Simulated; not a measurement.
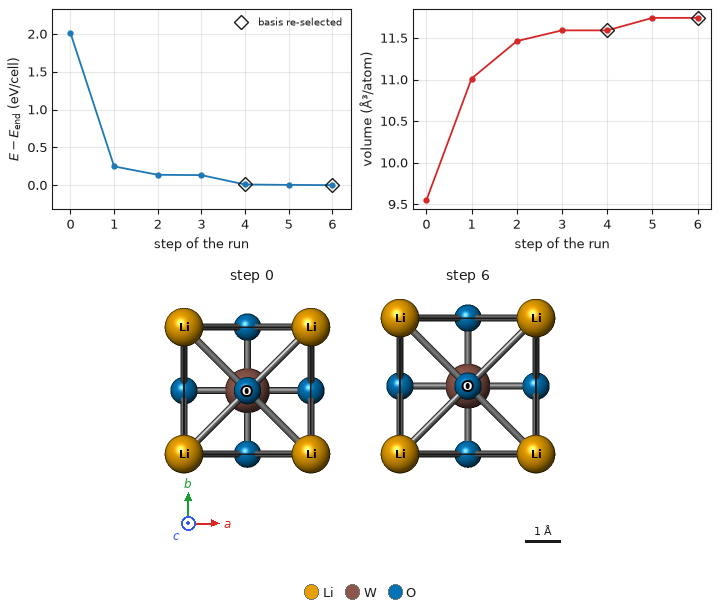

First and last geometry of a relaxation of crystalline LiWO3 (a generated structure, set up in Pm-3m) (coarse preliminary run), with the history of the run. A ball-and-stick model of the cell of the calculation, seen along the c axis.

Theory: DFT PBE, scalar-relativistic, plane waves, PAW.

The input:
```yaml
crystal:
  lattice:
    - [3.6274904943, 0.0, 0.0]
    - [0.0, 3.6274904943, 0.0]
    - [0.0, 0.0, 3.6274904943]
  atoms:
    - { symbol: Li, position: [0.0, 0.0, 0.0] }
    - { symbol: W, position: [0.5, 0.5, 0.5] }
    - { symbol: O, position: [0.5, 0.5, 0.0] }
    - { symbol: O, position: [0.0, 0.5, 0.5] }
    - { symbol: O, position: [0.5, 0.0, 0.5] }
basis:
  ecutwfc: 420
kpoints:
  mp_grid: { grid: [6, 6, 6] }
hamiltonian:
  xc: pbe
scf:
  occupations: { method: gaussian, width: 0.1 }
output:
  forces: true
  stress: true
  eigenvalues: true
relax:
  adjacent_minimum: "off"
  f_tol: 0.05
  max_steps: 80
  cell: { stress_tol: 0.5 }
```

### What do the curves and the structures tell?

It converged. The atoms keep their places relative to the cell (all moves are under 0.005 Å). The drawn cell changes as follows: a = b = c 3.627 → 3.887 Å (+7.1 %); the volume changes by +23.0 %. Among the contacts that change: Li1–O3 2.565 → 2.748 Å, W2–O3 1.814 → 1.943 Å. The space group stays Pm-3m (No. 221). Over 4 accepted moves (6 points after the start) the energy falls by 2.011 eV per cell of the calculation. All forces vanish by symmetry, so only the cell relaxes. Pressure: 70.11 GPa at the start and 0.36 GPa at the end. The SCF was repeated twice at an unchanged geometry on a basis and grid sized afresh for the cell, which shifted the energy by 0.124 eV per cell of the calculation at most. The run took roughly 13 core-seconds on a shared host.

| step | E − E(0), meV/atom | pressure, GPa | volume, Å³/atom | note |
| --- | --- | --- | --- | --- |
| 0 | 0.00 | 70.11 | 9.547 |  |
| 1 | -352.60 | 14.29 | 11.012 |  |
| 2 | -374.77 | 3.06 | 11.462 |  |
| 3 | -375.60 | 0.20 | 11.591 |  |
| 4 | -400.40 | 3.20 | 11.591 | same geometry, new basis |
| 5 | -401.44 | 0.34 | 11.741 |  |
| 6 | -402.11 | 0.36 | 11.741 | same geometry, new basis |

Limits of the set-up: an odd number of electrons was run without spin polarisation, which fails if the electron would localise.
